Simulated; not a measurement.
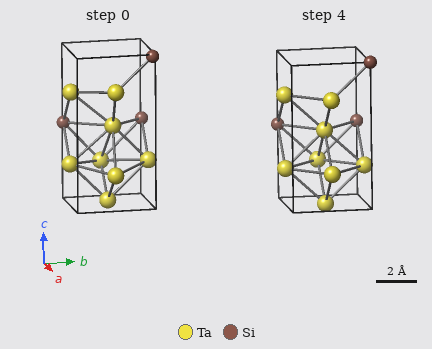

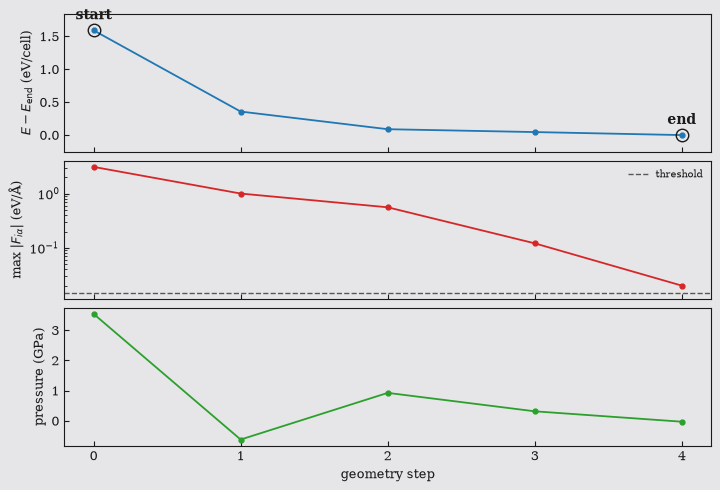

First and last geometry of a relaxation of crystalline Ta$_{3}$Si (built on the Cu3Au (L1_2)_221 type) (coarse preliminary run), with the history of the run. Style: ball-and-stick. Shown: the cell of the calculation, slightly off an axis.

These are results of DFT r2SCAN, scalar-relativistic, plane waves, PAW, not measurements. Settings: plane-wave cutoff 500 eV; k-point mesh 6 × 6 × 4; occupations gaussian; smearing width 0.1 eV; no spin polarisation; cell and atoms relaxed; force threshold 0.015 eV/Å; at most 120 steps.

Q: Read the history and describe the run.

A: The run was cut off at its time limit before it had confirmed the relaxation, so the last structure need not be the relaxed one. A Si atom moves most relative to the cell: 0.27 Å along [3 2 1]. By element the largest moves are Si 0.27 Å, Ta 0.24 Å. The volume changes by −0.6 %, with a 4.182 → 4.311 Å (+3.1 %), b 4.034 → 4.074 Å (+1.0 %), c 7.977 → 7.607 Å (−4.6 %), α 88.8° → 90.0°, β 91.4° → 90.0°, γ 88.8° → 90.0°. Near-neighbour distances that change, for instance: Ta–Ta 3.143 → 2.787 Å, Si–Ta 3.166 → 2.875 Å, Ta–Ta 3.155 → 2.880 Å, Ta–Ta 2.612 → 2.869 Å. The space group (tolerance 0.01 Å) goes from P1 (No. 1) to Pmmm (No. 47). Over 4 geometry steps the energy falls by 1.592 eV per cell of the calculation. Largest force component: 3.1 eV/Å at the start, 0.02 eV/Å at the end. Pressure: 3.54 GPa at the start and −0.03 GPa at the end.

The r2SCAN cell relaxation behind this (8 atoms in its input) was stopped at its time limit after 9.2 min of wall time on one thread of Intel Xeon Platinum 8259CL (Skylake/Cascade Lake), with a peak memory of 0.9 GiB. Launch command: `dft run input.yaml --threads 1 --pin off --max-ram 3072MiB --backend cpu --events-out ev --progress --plain --runs-dir out`. The host was shared, and the program was a development build.
